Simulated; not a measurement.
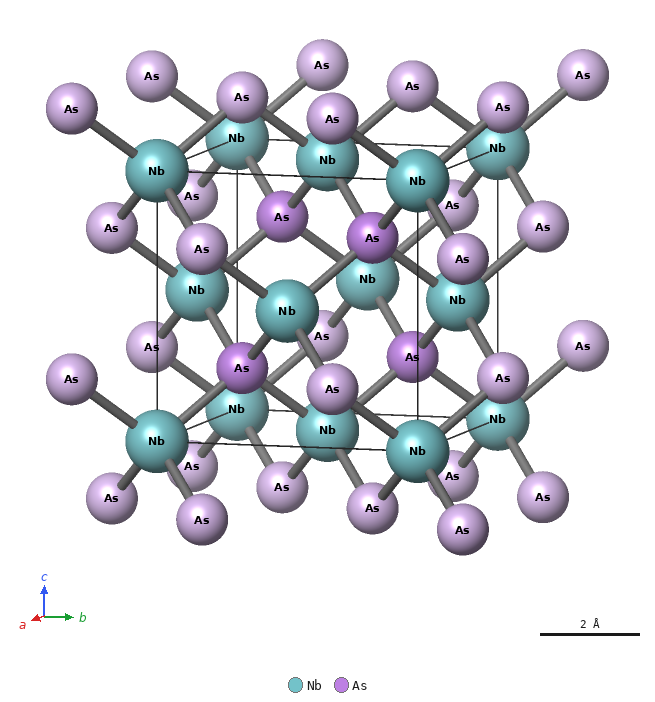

**Figure 1.** The starting structure (ball-and-stick view of the cell 4 times as large as that of the calculation, set on its symmetry axes, seen slightly off an axis; neighbours outside the cell are drawn fainter). An atom can appear more than once, as a periodic image. Near neighbours in the periodic cell (some may lie outside the picture): Nb has 4 As at 2.40 Å; As has 4 Nb at 2.40 Å.

## Geometry relaxation of NbAs

System: NbAs (F-43m, 2 atoms in the cell).
Method: DFT PBEsol, scalar-relativistic, plane waves, PAW, no spin polarisation.

The structure was built on a prototype by a generator; it need not be a known phase.

Output:
```
Engine: dft, x86_64-unknown-linux-gnu
Pseudopotentials: kind: paw
Pseudopotential: Nb, paw, valence charge 13, recommended cutoff 420 eV (normal), Nb.paw
Pseudopotential: As, paw, valence charge 15, recommended cutoff 420 eV (normal), As.paw
Functional definition: PBEsol
  exchange = pbesol_x
  correlation = pbesol_c
Crystal: 2 atoms, lattice volume = 42.819 Å³
Basis set: ecut = 420 eV, 869 PW (Γ), exchange–correlation on 54×54×54 points (8 copies of the dense FFT grid, shifted against one another)
Bands: 18, of which v1, the nominal top of the filled ones, is band 14 counted from 1 (13 counted from 0)
Symmetry: 24 space group operations
Space group: F-43m (ITA 216), of the structure as read, at distance tolerance 3.5e-5 Å
k-points: 16 of 216 (time reversal used)
Non-local potential: Nb, projectors of the file, l = 0: 3, l = 1: 2, l = 2: 2, l = 3: 1
Non-local potential: As, projectors of the file, l = 0: 2, l = 1: 2, l = 2: 3, l = 3: 1
PAW form: soft (Blöchl's): semilocal exchange-correlation on the pseudo side does not see the compensation charge
PAW frozen core: Nb, regenerated for the run's functional, and the local potential with it (the file was generated under x = pbe(κ = 0.804, μ = 0.2195149727645171), c = pbe(β = 0.06672455060314922))
PAW frozen core: As, regenerated for the run's functional, and the local potential with it (the file was generated under x = pbe(κ = 0.804, μ = 0.2195149727645171), c = pbe(β = 0.06672455060314922))
PAW one-centre angular grid: Nb, 590 points (default); XC on 64 Gauss nodes
PAW one-centre angular grid: As, 590 points (default); XC on 64 Gauss nodes
Initial density: superposition of atomic densities (neutral atoms: chi_scale 0, normalization atom), corrected by the library's trained network
Initial wavefunctions: pseudopotential atomic-orbital guess
Functional: x = pbesol(κ = 0.804, μ = 0.12345679012345678), c = pbesol(β = 0.046)
SCF iter   1: F=—  HF=-9307.594604 eV  |F-HF|=—  |Δ(HF+E_count)|=         —  Δρ=5.12e-3  dr2=1.87e-2  ethr=1.77e-3  ⟨swp⟩=5.6  Hψ=1454  notcnv=0
preconditioner: auto → Kerker (q_TF=auto, 2.542 Å⁻¹)  [metal: Δε(μ)=0.111 eV  Ē_g=6.933 eV  σ=0.100 eV  W_gap=0.48  n_scr=14 (ndim 8)  ℏωp=17.9 eV  f_vac=0.004  D(μ)=1.68/eV (n_scr^D=14)]
SCF iter   2: F=—  HF=-9307.590006 eV  |F-HF|=—  |Δ(HF+E_count)|=   4.60e-3  Δρ=2.17e-3  dr2=3.23e-3  ethr=6.69e-5  ⟨swp⟩=1.1  Hψ=418  notcnv=0
SCF iter   3: F=—  HF=-9307.589301 eV  |F-HF|=—  |Δ(HF+E_count)|=   7.05e-4  Δρ=6.85e-4  dr2=2.85e-4  ethr=1.15e-5  ⟨swp⟩=2.1  Hψ=363  notcnv=0
SCF iter   4: F=—  HF=-9307.589303 eV  |F-HF|=—  |Δ(HF+E_count)|=   1.55e-6  Δρ=2.67e-4  dr2=5.53e-5  ethr=1.02e-6  ⟨swp⟩=2.0  Hψ=442  notcnv=0
SCF iter   5: F=—  HF=-9307.589271 eV  |F-HF|=—  |Δ(HF+E_count)|=   3.15e-5  Δρ=1.49e-4  dr2=1.41e-5  ethr=1.98e-7  ⟨swp⟩=2.0  Hψ=480  notcnv=0
SCF iter   6: F=—  HF=-9307.589275 eV  |F-HF|=—  |Δ(HF+E_count)|=   3.30e-6  Δρ=2.96e-5  dr2=3.82e-7  ethr=5.05e-8  ⟨swp⟩=2.1  Hψ=339  notcnv=0
SCF iter   7: F=-9307.589275 eV  HF=-9307.589275 eV  |F-HF|=1.15e-8  |Δ(HF+E_count)|=   1.26e-7  Δρ=6.78e-6  dr2=2.01e-8  ethr=3.57e-10  ⟨swp⟩=4.8  Hψ=1095  notcnv=0
SCF 1 converged in 7 iterations: F = -9307.589275 eV  dr2 = 2.01e-8
  greatest PAW one-centre occupation: 0.999 electrons in one spin orbital (limit 2), on the As atom at site 1 (counted from 0), in its partial waves of l = 2
relax step   1: F+E_penalty+E_count = -9307.58927472 eV  Δ(F+E_penalty+E_count) = +0.000e0 eV  max|allowed force component| = 2.683e-16 eV/Å  Δτ_max = 0.0000 Å  P = +12.717 GPa  Ω = 42.819 Å³  (7 SCF iters, dr2 threshold 1.00e-7 eV, accepted)
Crystal: 2 atoms, lattice volume = 48.434 Å³
Basis set: ecut = 420 eV, 941 PW (Γ), exchange–correlation on 54×54×54 points (8 copies of the dense FFT grid, shifted against one another)
Initial density: handed on by an earlier stage of this run
Initial wavefunctions: those handed on with the density
iter 1 solved again at ethr=2.61e-5 eV; its pass at ethr=3.10e-3 eV (dr2=7.31e-3 eV) is discarded
SCF iter   1: F=—  HF=-9307.748057 eV  |F-HF|=—  |Δ(HF+E_count)|=         —  Δρ=4.36e-3  dr2=7.20e-3  ethr=2.61e-5  ⟨swp⟩=2.0  Hψ=1868  notcnv=0
preconditioner: auto → LDOS  [metal: Δε(μ)=0.083 eV  Ē_g=6.262 eV  σ=0.100 eV  W_gap=0.41  n_scr=14 (ndim 8)  ℏωp=16.9 eV  f_vac=0.013  D(μ)=2.44/eV (n_scr^D=14)  β→1.0]
SCF iter   2: F=—  HF=-9307.747645 eV  |F-HF|=—  |Δ(HF+E_count)|=   4.12e-4  Δρ=1.13e-3  dr2=4.05e-4  ethr=2.57e-5  ⟨swp⟩=2.0  Hψ=496  notcnv=0
preconditioner: auto → Kerker (q_TF=auto, 2.490 Å⁻¹)  [metal: Δε(μ)=0.083 eV  Ē_g=6.269 eV  σ=0.100 eV  W_gap=0.41  n_scr=14 (ndim 8)  ℏωp=16.9 eV  f_vac=0.007  D(μ)=2.50/eV (n_scr^D=14)  β→0.5]
SCF iter   3: F=—  HF=-9307.747367 eV  |F-HF|=—  |Δ(HF+E_count)|=   2.78e-4  Δρ=4.97e-4  dr2=1.18e-4  ethr=1.45e-6  ⟨swp⟩=2.0  Hψ=496  notcnv=0
SCF iter   4: F=—  HF=-9307.747363 eV  |F-HF|=—  |Δ(HF+E_count)|=   3.84e-6  Δρ=2.32e-4  dr2=3.16e-5  ethr=4.20e-7  ⟨swp⟩=2.0  Hψ=456  notcnv=0
SCF iter   5: F=—  HF=-9307.747371 eV  |F-HF|=—  |Δ(HF+E_count)|=   7.44e-6  Δρ=6.75e-5  dr2=3.52e-6  ethr=1.13e-7  ⟨swp⟩=1.8  Hψ=319  notcnv=0
SCF iter   6: F=—  HF=-9307.747372 eV  |F-HF|=—  |Δ(HF+E_count)|=   1.01e-6  Δρ=2.08e-5  dr2=3.54e-7  ethr=1.26e-8  ⟨swp⟩=1.9  Hψ=335  notcnv=0
SCF iter   7: F=-9307.747372 eV  HF=-9307.747372 eV  |F-HF|=1.73e-9  |Δ(HF+E_count)|=   1.24e-7  Δρ=4.86e-6  dr2=1.57e-8  ethr=7.14e-10  ⟨swp⟩=5.0  Hψ=1134  notcnv=0
SCF 2 converged in 7 iterations: F = -9307.747372 eV  dr2 = 1.57e-8
relax step   2: F+E_penalty+E_count = -9307.74737165 eV  Δ(F+E_penalty+E_count) = -1.581e-1 eV  max|allowed force component| = 1.853e-16 eV/Å  Δτ_max = 0.0000 Å  P = -2.140 GPa  Ω = 48.434 Å³  energy of the carried Pulay correction = -6.483e-4 eV  (7 SCF iters, dr2 threshold 2.00e-7 eV, accepted)
Crystal: 2 atoms, lattice volume = 47.537 Å³
iter 1 solved again at ethr=5.20e-7 eV; its pass at ethr=3.10e-3 eV (dr2=1.46e-4 eV) is discarded
SCF iter   1: F=—  HF=-9307.754504 eV  |F-HF|=—  |Δ(HF+E_count)|=         —  Δρ=6.25e-4  dr2=1.40e-4  ethr=5.20e-7  ⟨swp⟩=2.5  Hψ=1883  notcnv=0
preconditioner: auto → Kerker (q_TF=auto, 2.498 Å⁻¹)  [metal: Δε(μ)=0.086 eV  Ē_g=6.360 eV  σ=0.100 eV  W_gap=0.42  n_scr=14 (ndim 8)  ℏωp=17.0 eV  f_vac=0.005  D(μ)=2.35/eV (n_scr^D=14)]
SCF iter   2: F=—  HF=-9307.754487 eV  |F-HF|=—  |Δ(HF+E_count)|=   1.62e-5  Δρ=3.85e-4  dr2=5.61e-5  ethr=5.01e-7  ⟨swp⟩=2.0  Hψ=471  notcnv=0
SCF iter   3: F=—  HF=-9307.754487 eV  |F-HF|=—  |Δ(HF+E_count)|=   7.16e-7  Δρ=9.61e-5  dr2=7.39e-6  ethr=2.00e-7  ⟨swp⟩=2.1  Hψ=476  notcnv=0
SCF iter   4: F=—  HF=-9307.754485 eV  |F-HF|=—  |Δ(HF+E_count)|=   2.13e-6  Δρ=4.43e-5  dr2=1.28e-6  ethr=2.64e-8  ⟨swp⟩=2.0  Hψ=480  notcnv=0
SCF iter   5: F=-9307.754485 eV  HF=-9307.754485 eV  |F-HF|=2.72e-8  |Δ(HF+E_count)|=   4.17e-7  Δρ=1.12e-5  dr2=9.50e-8  ethr=7.14e-10  ⟨swp⟩=3.4  Hψ=1154  notcnv=0
SCF 3 converged in 5 iterations: F = -9307.754485 eV  dr2 = 9.50e-8
relax step   3: F+E_penalty+E_count = -9307.75448496 eV  Δ(F+E_penalty+E_count) = -7.113e-3 eV  max|allowed force component| = 1.992e-16 eV/Å  Δτ_max = 0.0000 Å  P = -0.334 GPa  Ω = 47.537 Å³  energy of the carried Pulay correction = -5.501e-4 eV  (5 SCF iters, dr2 threshold 2.00e-7 eV, accepted)
Basis set: ecut = 420 eV, 941 PW (Γ), exchange–correlation on 60×60×60 points (8 copies of the dense FFT grid, shifted against one another)
Initial wavefunctions: pseudopotential atomic-orbital guess (no wavefunctions were taken with the density)
iter 1 solved again at ethr=5.02e-8 eV; its pass at ethr=3.10e-3 eV (dr2=1.40e-5 eV) is discarded
SCF iter   1: F=—  HF=-9307.755188 eV  |F-HF|=—  |Δ(HF+E_count)|=         —  Δρ=1.10e-4  dr2=6.60e-7  ethr=5.02e-8  ⟨swp⟩=3.0  Hψ=2128  notcnv=0
preconditioner: auto → Kerker (q_TF=auto, 2.498 Å⁻¹)  [metal: Δε(μ)=0.086 eV  Ē_g=6.358 eV  σ=0.100 eV  W_gap=0.42  n_scr=14 (ndim 8)  ℏωp=17.0 eV  f_vac=0.006  D(μ)=2.35/eV (n_scr^D=14)]
SCF iter   2: F=—  HF=-9307.755193 eV  |F-HF|=—  |Δ(HF+E_count)|=   5.22e-6  Δρ=6.13e-5  dr2=3.68e-7  ethr=2.36e-9  ⟨swp⟩=2.0  Hψ=458  notcnv=0
SCF iter   3: F=—  HF=-9307.755195 eV  |F-HF|=—  |Δ(HF+E_count)|=   1.58e-6  Δρ=2.18e-5  dr2=7.90e-8  ethr=1.31e-9  ⟨swp⟩=2.1  Hψ=321  notcnv=0
SCF iter   4: F=—  HF=-9307.755195 eV  |F-HF|=—  |Δ(HF+E_count)|=   1.46e-7  Δρ=3.79e-6  dr2=8.68e-9  ethr=2.82e-10  ⟨swp⟩=3.0  Hψ=510  notcnv=0
SCF iter   5: F=-9307.755195 eV  HF=-9307.755195 eV  |F-HF|=3.31e-10  |Δ(HF+E_count)|=   3.95e-9  Δρ=1.41e-6  dr2=1.73e-9  ethr=7.14e-12  ⟨swp⟩=2.4  Hψ=1038  notcnv=0
SCF 4 converged in 5 iterations: F = -9307.755195 eV  dr2 = 1.73e-9
relax step   4: F+E_penalty+E_count = -9307.75519501 eV  Δ(F+E_penalty+E_count) = -7.100e-4 eV  max|allowed force component| = 1.525e-16 eV/Å  Δτ_max = 0.0000 Å  P = -0.319 GPa  Ω = 47.537 Å³  stress off target by 3.19e-1 GPa  SCF on the basis re-selected at this cell (its energy is not comparable with the rows above)  (5 SCF iters)
```

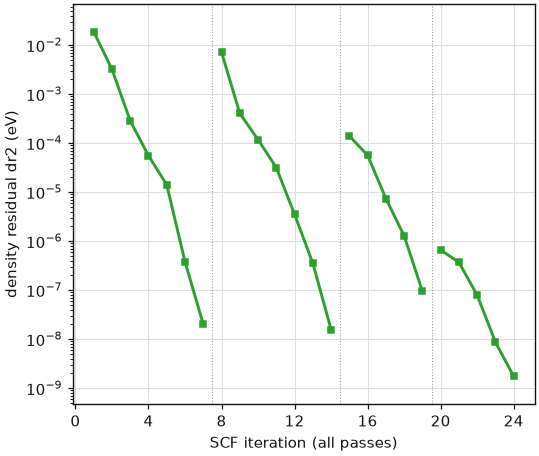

**Figure 2.** Convergence of the self-consistent field: density residual dr2 against the SCF iteration. The dotted lines part the SCF passes of the relaxation: geometry steps, rejected trials and re-solves on a re-selected basis. The passes take 7, 7, 5 and 5 iterations.

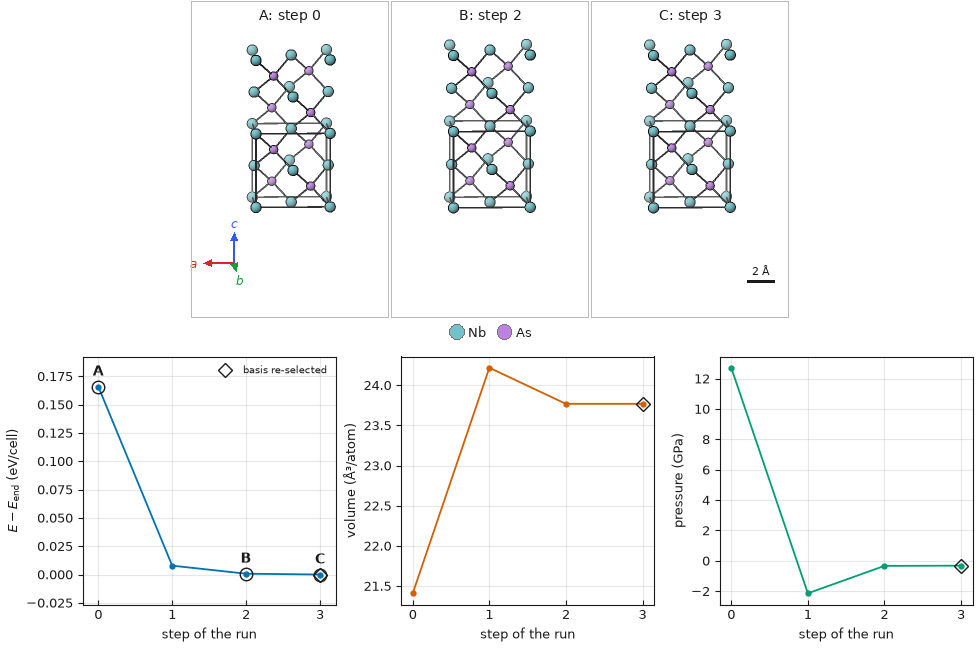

**Figure 3.** Frames of the relaxation (ball-and-stick view of the cell 4 times as large as that of the calculation, set on its symmetry axes, repeated 1 × 1 × 2, seen at an oblique angle) above the curves, on which the letters mark them (the first geometry is step 0 here and step 1 in the log).

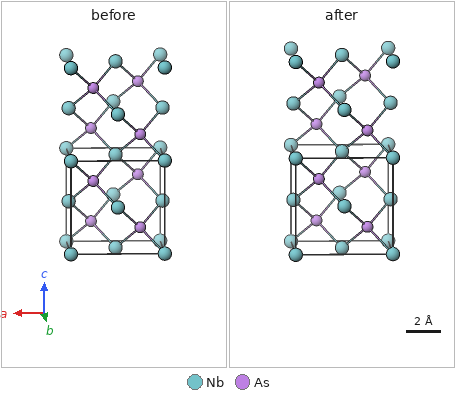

**Figure 4.** Before (left) and after (right) the relaxation, at one scale (ball-and-stick view of the cell 4 times as large as that of the calculation, set on its symmetry axes, repeated 1 × 1 × 2, seen at an oblique angle). No atom moves by more than 0.005 Å relative to the cell. The volume changes by +11.0 %, with a = b = c 5.553 → 5.750 Å (+3.5 %). Among the contacts that change: Nb1–As2 2.405 → 2.490 Å. The space group stays F-43m (No. 216). After 2 geometry steps the energy has fallen by 0.165 eV per cell of the calculation. All forces vanish by symmetry, so only the cell relaxes. Pressure: 12.72 GPa at the start and −0.32 GPa at the end. A last SCF at the same geometry on a re-selected plane-wave basis shifts the energy by −0.7 meV per cell of the calculation. (Atoms are counted from 1 in the order of the input.)

```
basis re-selected at this cell: Δ(F+E_penalty+E_count) = -7.100e-4 eV, ΔP = +0.015 GPa vs the last step (what re-selecting the basis moved, of the pressure what is left beyond the Pulay correction that the steps carried, after the strain that the cell walked since its last selection, with what the two solves' SCF thresholds leave and, on support functions, any second-order correction that the steps lacked; it is no measure of the basis error at this ecutwfc). The dense FFT grid was sized anew with the basis: this SCF ran on 30×30×30 points, the steps before it on 27×27×27, so part of this shift can come from that change (see relax.cell in the input reference). This SCF's stress stands 3.19e-1 GPa from its target on what of the cell is left free (relax.cell.stress_tol is 5.00e-1 GPa) and its largest allowed force component is 1.53e-16 eV/Å (relax.f_tol is 5.00e-2 eV/Å): within both
SCF converged after 5 iterations
Free energy (F): -9307.755195 eV
Harris-Foulkes:  -9307.755195 eV  (|F-HF|=3.31e-10)
Internal energy: -9307.743458 eV  (E = F + TS)
E sigma→0 (E₀):  -9307.749327 eV
Entropy (-TS):   -0.011737 eV (-5.868 meV/atom)
Fermi energy:    10.893797 eV
--- Per-component energies (eV) ---
  E_band       = -390.563433
  E_kinetic    = 496.786347
  E_local      = -2914.352895  (includes V_loc(G=0)·N_el)
  E_nonlocal   = -544.964845
  E_hartree    = 1370.076503
  E_xc         = -251.622260
  E_vxc        = -289.744579  (∫ρ·V_xc dr)
  E_paw        = -4811.465577  (= ΣΔE_a)
  E_vpaw       = 121.560477  (= ΣTr[D̂ρ^β])
  E_aug_tail   = 0.000015  (compensation charges beyond the density's cutoff)
  E_ewald      = -2653.355884
  E_core_change = 1.155138  (= ΣΔE_core)
  E_smearing   = -0.011737  (= −TS)
  E_closure    = 0.000000  (closes the sum)
  Σ components = -9307.755195   (vs F -9307.755195, Δ=0.00e0)
--- Forces (eV/Å), atoms counted from 1 ---
  atom   1  Nb     0.00000000    -0.00000000    -0.00000000
  atom   2  As     0.00000000     0.00000000     0.00000000
  max |Σ_I F_I| component: 2.87e-16 eV/Å
--- Stress (GPa, compression-positive) ---
       -0.319449      -0.000000      -0.000000
       -0.000000      -0.319449      -0.000000
       -0.000000      -0.000000      -0.319449
  P = ⅓ Tr σ = -0.3194 GPa (-3.194 kbar)
--- Band table (eV; the first three rows and the last of 16) ---
  k-point 0: bands = ["-44.4113", "-24.4298", "-24.4298", "-24.4298", "-24.3900", "-24.3900", "-20.4989", "-20.4989", "-20.4989", "-0.9846", "7.3671", "7.3671", "7.3671", "10.9038", "10.9038", "13.1748", "16.5799", "16.5799"]
  k-point 1: bands = ["-44.4104", "-24.4285", "-24.4285", "-24.4246", "-24.3900", "-24.3900", "-20.5244", "-20.5032", "-20.5032", "-0.7679", "7.0263", "7.4999", "7.4999", "10.8175", "10.8175", "13.9104", "15.4402", "16.3277"]
  k-point 2: bands = ["-44.4085", "-24.4259", "-24.4259", "-24.4140", "-24.3901", "-24.3901", "-20.5753", "-20.5117", "-20.5117", "-0.3124", "6.6597", "7.7126", "7.7126", "10.9559", "10.9559", "12.6314", "15.1317", "15.1317"]
  k-point 15: bands = ["-44.4063", "-24.4202", "-24.4198", "-24.4068", "-24.3916", "-24.3895", "-20.5919", "-20.5463", "-20.5391", "0.2329", "6.5456", "7.9674", "8.8193", "9.6978", "10.9901", "11.7368", "12.5498", "13.6307"]
--- Relaxed structure (3 steps of the walk, 3 accepted, 1 SCFs on fresh bases) ---
  F+E_penalty+E_count = -9307.75519501 eV   max|allowed force component| = 1.525e-16 eV/Å   (the final SCF, on the basis selected at the relaxed cell)
  cell:  # Å, volume = 47.5367 Å³
    - [3.184607520559745e-33, 2.8751886200413046, 2.8751886200413046]
    - [2.8751886200413046, 2.770608542886977e-33, 2.8751886200413046]
    - [2.8751886200413046, 2.8751886200413046, 9.776745088118413e-33]
  atoms:
    - { symbol: Nb, position: [-3.52575576760596e-34, 6.646916611060418e-34, 6.76251516081799e-34] }
    - { symbol: As, position: [0.25, 0.25, 0.25] }
```

Trajectory as extended XYZ (Å, eV, eV/Å), 4 frames, from step=1 to step=4:
```
2
Lattice="0.0000 2.7767 2.7767 2.7767 0.0000 2.7767 2.7767 2.7767 0.0000" Properties=species:S:1:pos:R:3:forces:R:3 step=1 energy=-9307.58928 pressure_GPa=12.72
Nb    0.0000    0.0000    0.0000    0.0000   0.0000   0.0000
As    1.3884    1.3884    1.3884    0.0000   0.0000   0.0000
2
Lattice="0.0000 2.8932 2.8932 2.8932 0.0000 2.8932 2.8932 2.8932 0.0000" Properties=species:S:1:pos:R:3:forces:R:3 step=2 energy=-9307.74737 pressure_GPa=-2.14
Nb    0.0000    0.0000    0.0000    0.0000   0.0000   0.0000
As    1.4466    1.4466    1.4466    0.0000   0.0000   0.0000
2
Lattice="0.0000 2.8752 2.8752 2.8752 0.0000 2.8752 2.8752 2.8752 0.0000" Properties=species:S:1:pos:R:3:forces:R:3 step=3 energy=-9307.75448 pressure_GPa=-0.33
Nb    0.0000    0.0000    0.0000    0.0000   0.0000   0.0000
As    1.4376    1.4376    1.4376    0.0000   0.0000   0.0000
2
Lattice="0.0000 2.8752 2.8752 2.8752 0.0000 2.8752 2.8752 2.8752 0.0000" Properties=species:S:1:pos:R:3:forces:R:3 step=4 energy=-9307.75519 pressure_GPa=-0.32
Nb    0.0000    0.0000    0.0000    0.0000   0.0000   0.0000
As    1.4376    1.4376    1.4376    0.0000   0.0000   0.0000
```

This output came from the following input.

Input file:
```yaml
crystal:
  lattice:
    - [0.0, 2.7767504414, 2.7767504414]
    - [2.7767504414, 0.0, 2.7767504414]
    - [2.7767504414, 2.7767504414, 0.0]
  atoms:
    - { symbol: Nb, position: [0.0, 0.0, 0.0] }
    - { symbol: As, position: [0.25, 0.25, 0.25] }
basis:
  ecutwfc: 420
kpoints:
  mp_grid: { grid: [6, 6, 6] }
hamiltonian:
  xc: pbesol
scf:
  occupations: { method: gaussian, width: 0.1 }
output:
  forces: true
  stress: true
  eigenvalues: true
relax:
  adjacent_minimum: "off"
  f_tol: 0.05
  max_steps: 80
  cell: { stress_tol: 0.5 }
```

Launched with:
```bash
dft run input.yaml --threads 1 --pin off --max-ram 2560MiB --backend cpu --events-out ev --progress --plain --runs-dir out
```

Summary:

| quantity | value |
| --- | --- |
| outcome | converged |
| space group (tolerance 0.01 Å) | F-43m (216) |
| electrons treated | 28 |
| free energy | −9307.7552 eV |
| Fermi energy | 10.894 eV |
| gap on the k-point mesh | none (metallic) |
| pressure | −0.32 GPa |
| final volume | 47.54 Å³ |
| largest force (length of the vector) at the end | under 0.001 eV/Å |
| final cell | a = 4.066 Å, b = 4.066 Å, c = 4.066 Å, α = 60.00°, β = 60.00°, γ = 60.00° |
| hardware | 1 thread of Oxide Virtual Turin-like (Zen 5), 32 GiB of memory available, shared host |
| wall time | 4.9 s |
| peak memory | 0.38 GiB |
